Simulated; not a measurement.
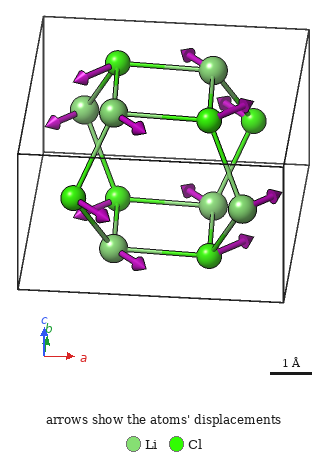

The lowest optical mode of a crystal of LiCl (a generated structure), space group P4₂/mnm (No. 136), at the zone centre. The purple arrows are the displacements of the atoms (eigenvector over the root of the mass), of arbitrary overall length and sign. A ball-and-stick model of the cell of the calculation, seen from a free direction.

All numbers below come from DFT PBE, scalar-relativistic, plane waves, PAW. Settings: plane-wave cutoff 420 eV; k-point mesh 4 × 4 × 6; occupations fixed; no spin polarisation.

Frequencies are those without the non-analytic (LO–TO) term.

Is this crystal at a minimum with respect to the drawn distortion?

Yes: this softest mode has a real frequency, and so have all others here. That speaks for this wave vector alone: the rest of the zone isn't judged here. This is the B₁g mode at 4.7 meV, the lowest optical level, Raman-active by symmetry. Atoms of one kind move against one another, with no net shift of any sublattice; it mainly bends the Cl–Li bonds; the kinetic energy is shared as Cl 88 %, Li 12 %.

Cost: the PBE phonon run behind this needed 5.3 min of wall time on one thread of Arm Neoverse V1, with a peak memory of 1.2 GiB. Launch command: `dft run input.yaml --threads 1 --pin off --max-ram 2560MiB --backend cpu --events-out ev --progress --plain --runs-dir out`. The host was shared, so the time is rough. The program was a development build.
